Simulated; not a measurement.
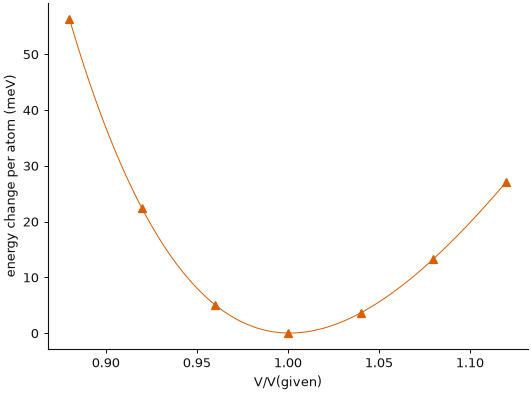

The figure shows the energy change per atom against V/V(given).

How it was computed, with an electronic-structure code: plane-wave DFT, scalar-relativistic PAW made under PBE with cores redone for the functional, no dispersion; the given relaxed cell is scaled uniformly, energy at zero smearing counts from the unscaled cell, pressure at the given Fermi-Dirac smearing is positive in compression. Level: PBEsol, no spin polarisation.

**For which of these solids was it computed?**
A. Hg, P6/mmm (No. 191), 24.1 Å³/atom
B. Bi, Fd-3m (No. 227), 46.1 Å³/atom
C. Y, Fd-3m (No. 227), 39.7 Å³/atom

A, Hg: energy change per atom from 0.00 meV to 56.39 meV, V0 24.13 Å³/atom, B0 35.5 GPa. The others give: Bi, energy change per atom from 0.00 meV to 84.50 meV, V0 46.09 Å³/atom, B0 32.7 GPa; Y, energy change per atom from 0.00 meV to 25.95 meV.

Run times: 21 timed runs behind this (PBEsol equation of state; inputs of 2 to 3 atoms) needed 1 to 4.8 s of wall time each (median 2.2 s), on 2 threads of Arm Neoverse V1 or Arm Neoverse V2. The hosts were shared, so the times are rough. The program was a development build.
